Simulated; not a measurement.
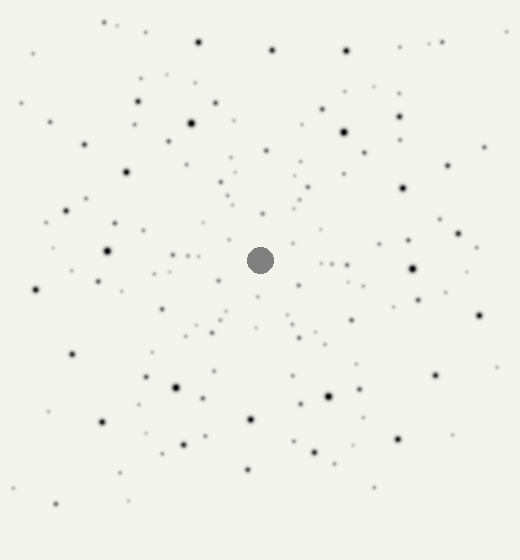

Simulated back-reflection Laue pattern (white X-rays, 0.45 to 2.2 Å, flat plate covering ±45° about the beam, kinematic intensities, seen from the source).

### Which symmetry elements lie along the beam?

3m: a threefold axis with three mirror lines.

The crystal is Ge, space group Pm-3n (No. 223), a = 5.47 Å. Structure: the input geometry of an electronic-structure calculation (not necessarily at equilibrium); the starting structure was generated, so it need not be a known form of this composition.

### Which direction points towards the source?

[111] or one equivalent to it by a rotation of the Laue group. In Laue class m-3m no other family of directions with a member of indices 0 and ±1 has this symmetry.

Timing: the calculation behind this (8 atoms in its input) took 4.2 s on 4 threads of Arm Neoverse V1, with a peak memory of 0.61 GiB. The host was shared, so the time is rough. The program was a development build.
